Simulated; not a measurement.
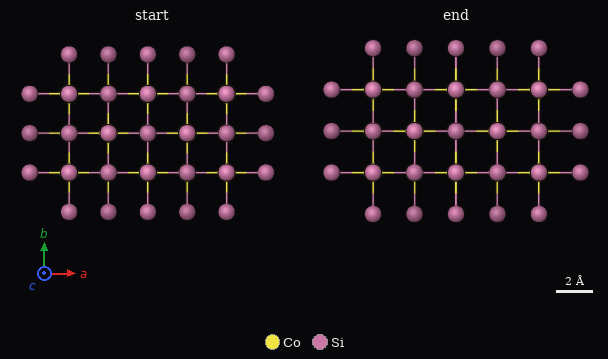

The structure of a crystal of CoSi (built on the rock salt_225 type) (coarse preliminary run) before (left) and after (right) a relaxation, at one scale.

Style: ball-and-stick. Shown: the conventional cell (4 times the calculation's cell), repeated 2 × 1 × 1 with one cell outlined, along the c axis. Lengths and directions refer to the drawn axes.

Case: rock salt type (Fm-3m, No. 225).

These are results of DFT PBE, scalar-relativistic, plane waves, PAW, not measurements. Set-up: plane-wave cutoff 420 eV; k-point mesh 6 × 6 × 6; occupations gaussian; smearing width 0.1 eV; no spin polarisation; cell and atoms relaxed; force threshold 0.04 eV/Å; at most 70 steps.

Q: Describe what moved and what it gained.

A: The energy falls by 0.343 eV per cell of the calculation in 4 accepted moves (6 points after the start). All forces vanish by symmetry, so only the cell relaxes. The pressure goes from 34.86 to 0.05 GPa. The SCF was repeated twice at an unchanged geometry on a basis and grid sized afresh for the cell, which shifted the energy by 7.3 meV per cell of the calculation at most. The atoms keep their places relative to the cell (all moves are under 0.005 Å). Cell: a = b = c 4.428 → 4.661 Å (+5.3 %). Volume +16.6 %. Some distances before and after: Co–Si 2.214 → 2.330 Å. The space group stays Fm-3m (No. 225). The run took 23 s on 1 thread of Intel(R) Xeon(R) Processor @ 2.50GHz (Skylake/Cascade Lake), on a shared host, peak memory 0.31 GiB.
